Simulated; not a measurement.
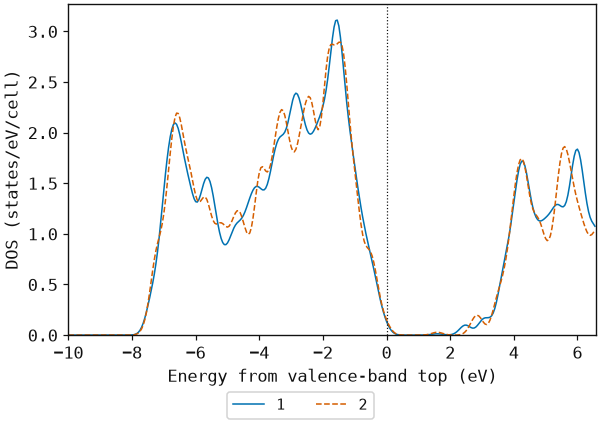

Densities of states of two runs on GaN, space group P1 (No. 1), 4 atoms in the cell, each from its own valence-band top, built from the levels of each run's k mesh with Gaussians 0.4 eV wide, which blur the band edges.

Input of the base run:

```
crystal:
  lattice:
    - [1.5257911, 2.7833565, -0.07430839]
    - [-1.59795844, 2.8250221, -0.05337579]
    - [-0.03400463, -0.1197581, 5.25724509]
  atoms:
    - { symbol: Ga, position: [0.16746, 0.412934, 0.982721] }
    - { symbol: Ga, position: [0.64745, 0.682965, 0.51885] }
    - { symbol: "N", position: [0.324771, 0.361927, 0.405632] }
    - { symbol: "N", position: [0.629565, 0.687409, 0.850181] }
kpoints:
  mp_grid: { grid: [7, 6, 4], shift: [0.0, 0.0, 0.0] }
magnetization:
  spin_polarized: false
scf:
  occupations: { method: fermi_dirac }
hamiltonian:
  pseudopotentials: { kind: paw }
  xc: r2scan
basis:
  ecutwfc: 500
output:
  forces: true
  stress: true
  eigenvalues: true
```

Run as:
```bash
dft run input.yaml --threads 1 --pin off --max-ram 2560MiB --backend cpu --events-out ev --progress --plain --runs-dir out
```

The second run changes scf.mixing.preconditioner from the default to local_kerker and kpoints.mp_grid.grid from [7, 6, 4] to [9, 8, 5].

Question: Which curve is the changed run?

Answer: Curve 1. Both runs have a gap of 1.59 eV on their mesh. The finer mesh has more levels, so its curve is smoother. The free energy falls by 0.4 meV an atom.

On the base run: The structure was built from a prototype or by substitution, so it need not be a known phase. The atoms aren't at rest in this cell (largest force 11.9 eV/Å), so the relaxed material can differ.

Of two timed runs behind this (inputs of 4 atoms), the shorter took 23 s of wall time and the longer 44 s, on one thread of Arm Neoverse V1. The hosts were shared, and the program was a development build.
